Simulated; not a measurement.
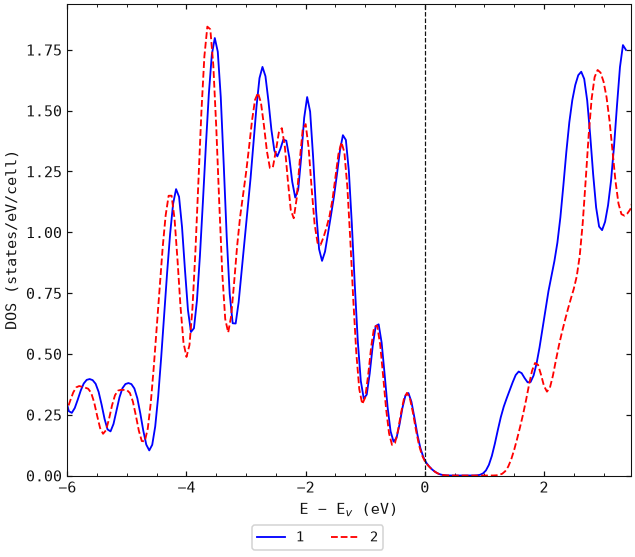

Total densities of states of GaAs, space group F-43m (No. 216), 2 atoms in the cell, zincblende type, hydrostatic strain −3.3%, by two methods on the same cell. The curves are built from the levels of the k mesh with Gaussians 0.3 eV wide, which also blur the band edges. Each is counted from its own valence-band top.

> Which curve is which? The methods: PBE, r2SCAN.

1 is PBE; 2 is r2SCAN. PBE gives a gap of 1.25 eV and r2SCAN gives a gap of 1.57 eV.

Settings. PBE: DFT, PBE, plane waves, PAW, no spin polarisation, 8×8×8 k mesh, 420 eV cutoff. r2SCAN: DFT, r2SCAN, plane waves, PAW, no spin polarisation, 8×8×8 k mesh, 500 eV cutoff.

Wall-clock times with 2 atoms in the input: PBE single point, 0.97 s; r2SCAN single point, 2 s. They ran on 4 threads (processor not recorded). The times give a sense of scale, and aren't a controlled comparison. The program was a development build.
